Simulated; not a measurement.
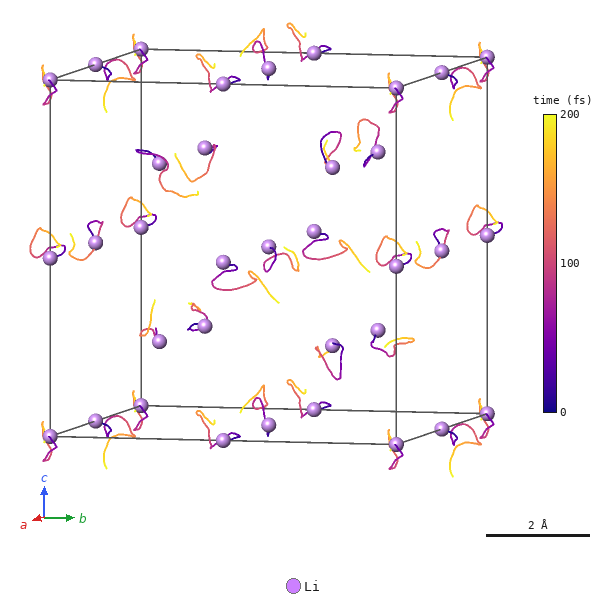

Molecular dynamics of a 16-atom cell of Li, 200 fs long. The cell was cut from the bcc crystal. Lines trace each atom's path, coloured by time; spheres stand at the starting positions. Seen from a free direction in the simulation cell.

Method: DFT PBE, scalar-relativistic, plane waves, PAW. Run with plane-wave cutoff 420 eV; k-point mesh 2 × 2 × 2; Fermi-Dirac smearing 0.1 eV; low-accuracy preset; Langevin thermostat (NVT); set temperature 900 K; time step 1 fs; friction 0.02 per fs.

> Describe the motion.

Root-mean-square distances from the starting positions over the second half, with the common drift of all atoms taken out: Li 0.67 Å. Against the typical shortest distance between atoms in the first frame, about 3.0 Å these are large excursions, but over 200 fs one can't yet tell strong vibration from the start of diffusion. The mean temperature in the second half is 889 K (standard deviation 137 K). The potential energy still changes at the end, so equilibrium isn't shown. The potential energy in the second half lies on average 111 meV per atom above the first frame.

Limits of the set-up: the k-point mesh may be coarse for a cell with partly filled bands; the program's low-accuracy preset was used.

The run took 11 min on 1 thread of Arm Neoverse V1 (shared host), peak memory 0.5 GiB.
